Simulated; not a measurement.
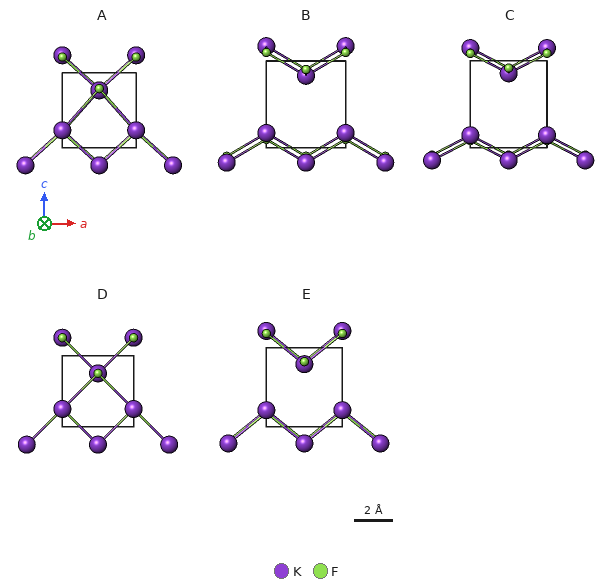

5 geometries from one relaxation of a crystal of KF (a generated structure, set up in Pmmn) (coarse preliminary run), in shuffled order. Style: ball-and-stick. Shown: the cell of the calculation, along the b axis.

Theory: DFT PBE, scalar-relativistic, plane waves, PAW. Set-up: plane-wave cutoff 420 eV; k-point mesh 4 × 4 × 4; occupations gaussian; smearing width 0.1 eV; no spin polarisation; cell and atoms relaxed; force threshold 0.04 eV/Å; at most 70 steps.

Put them in the order of the run, from the start to the converged end.

C, B, E, A, D. They are steps 0, 1, 3, 4, 9, at +1.119 eV per cell of the calculation, +0.595 eV per cell of the calculation, +0.270 eV per cell of the calculation, +0.111 eV per cell of the calculation relative to the last. The largest moves relative to the cell, 0.64 Å, are those of F atoms. Largest moves by element: F 0.64 Å, K 0.40 Å. Cell: a 4.129 → 3.837 Å (−7.1 %), b 4.789 → 5.389 Å (+12.5 %), c 4.692 → 3.839 Å (−18.2 %). Volume −14.4 %. Near-neighbour distances that change, for instance: F–K 4.166 → 2.714 Å, F–K 2.327 → 2.714 Å, K–K 3.440 → 3.824 Å, F–K 2.411 → 2.694 Å. New near contacts form, among them: F–K (4.17 → 2.71 Å). Among the angles between lasting bonds that change: K–F–K 125.1° → 90.0°, F–K–F 125.1° → 90.0°, F–K–F 166.5° → 180.0°. Within 0.06 Å the space group is Pmmn at the start and Fm-3m at the end; at a tighter tolerance it can be lower. Over 7 accepted moves (9 points after the start) the energy falls by 1.119 eV per cell of the calculation. The largest force component goes from 1.1 to 0.00094 eV/Å. Pressure: 8.31 GPa at the start and 0.10 GPa at the end. The SCF was repeated twice at an unchanged geometry on a basis and grid sized afresh for the cell, which shifted the energy by 21.2 meV per cell of the calculation at most.

Timing: the PBE cell relaxation behind this (4 atoms in its input) needed 22 s (wall time) on one thread of AMD EPYC 7B13 (Zen 3), with a peak memory of 0.4 GiB. Launch command: `dft run input.yaml --threads 1 --pin off --max-ram 2560MiB --backend cpu --events-out ev --progress --plain --runs-dir out`. The host was shared, and the program was a development build.
